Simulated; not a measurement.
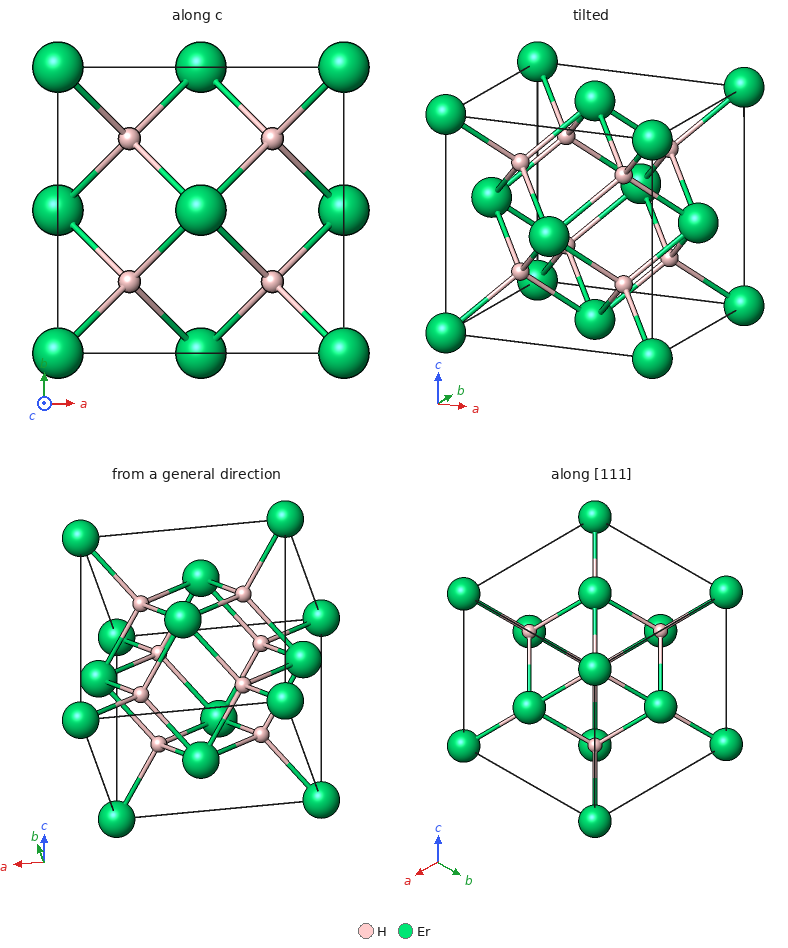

Ball-and-stick drawing of the structure, looking along the c axis, slightly off an axis, from a general direction and along [111]. The drawn cell (a repeat of the simulation cell) is drawn as a box.

Unit-cell dimensions: a = 5.12 Å, b = 5.12 Å, c = 5.12 Å, α = 90.00°, β = 90.57°, γ = 90.00°.

Question: Find the formula by counting the atoms in the cell.

Answer: ErH2. The cell holds 4 Er, 8 H, counting shared atoms by their share.

Question: Give the coordination environment of H.

Answer: Each H has four Er in a tetrahedral arrangement at about 2.2 Å.

Question: In how many dimensions do the bonds extend?

Answer: The bonds build a three-dimensional framework.

Question: What structure would it have without the distortion?

Answer: Strictly the space group is Immm (No. 71, within 0.01 Å). It is a distorted form of a face-centred cubic structure, space group Fm-3m (No. 225) within 0.25 Å: fluorite (CaF₂ type).

Its origin is a structure type known for this compound. The cell was then strained or its atoms displaced on purpose. It was run through an electronic-structure code as a DFT input.

Cost: the PBE+U single point behind this (3 atoms in its input) took 20 s (wall time) on 2 threads of Arm Neoverse V1, with a peak memory of 0.58 GiB. Command: `dft run input.yaml --threads 2 --pin off --max-ram 2662MiB --backend cpu --events-out ev --progress --plain --runs-dir out`. The host was shared, so the time is rough. The program was a development build.
